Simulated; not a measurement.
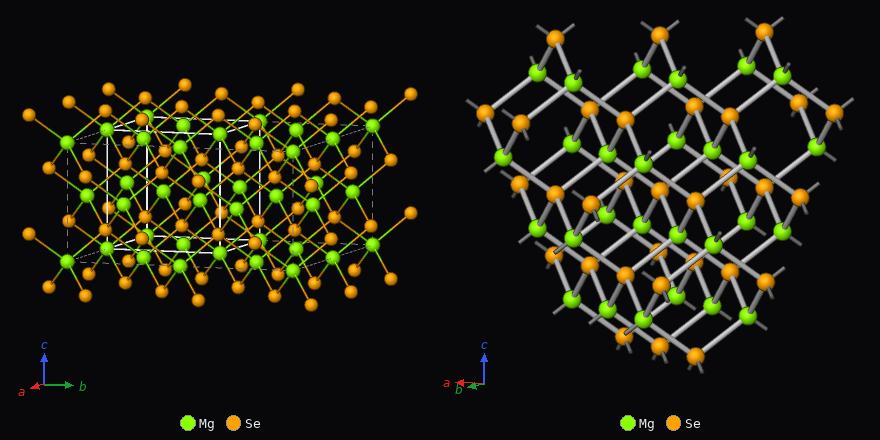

Left: the structure. Right: its underlying net. Nodes are coloured by element. Edges to nodes outside the piece are drawn as stubs.

System MgSe (space group F-43m, No. 216); source of the atomic positions: the input geometry of an electronic-structure calculation (not necessarily at equilibrium); the starting structure was generated, so it need not be a known form of this composition.

Bonds are taken as Mg–Se below 2.9 Å; no other contact counts. Simplification: prune 0- and 1-connected atoms, fold 2-connected ones into links.

The result is a uninodal 4-connected, three-periodic net: Mg and Se are 4-connected nodes. It is the dia net, known from diamond, zinc blende and cristobalite. It is a single net, without interpenetration.

```csv
node,links,point symbol,coordination sequence
Mg and Se,4,6⁶,4 12 24 42 64 92 124 162
```

The HSE06 single point behind this (2 atoms in its input) needed 8.7 s on 4 threads of Arm Neoverse N1, with a peak memory of 0.7 GiB. The host was shared, so the time is rough. The program was a development build.
